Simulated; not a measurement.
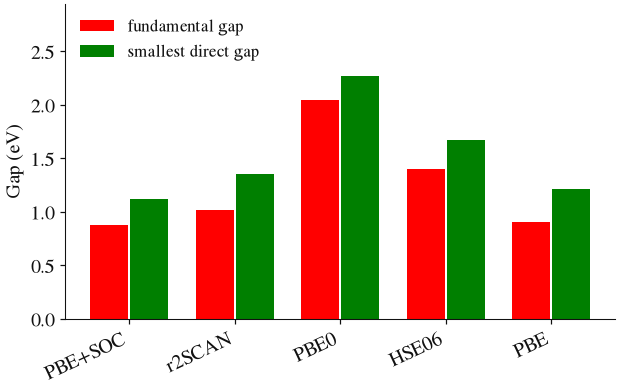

Gaps of MoWSe₄, space group Pmma (No. 51), 12 atoms in the cell, 2H bulk host type, at several levels of theory on one cell (plane waves and PAW; edges over the mesh and the special points).

Q: How does the gap depend on the level, and does its kind change?

A: In rising order: PBE+SOC 0.88 eV, PBE 0.91 eV, r2SCAN 1.02 eV, HSE06 1.40 eV and PBE0 2.05 eV. It is indirect at every level.

Timing: 5 timed runs behind this (inputs of 12 atoms) took 6.4 s to 2.5 min of wall time each (median 12 s), on one NVIDIA H100 GPU, with 2 threads of AMD EPYC 7R13 (Zen 3). The machines were shared, and the program was a development build.
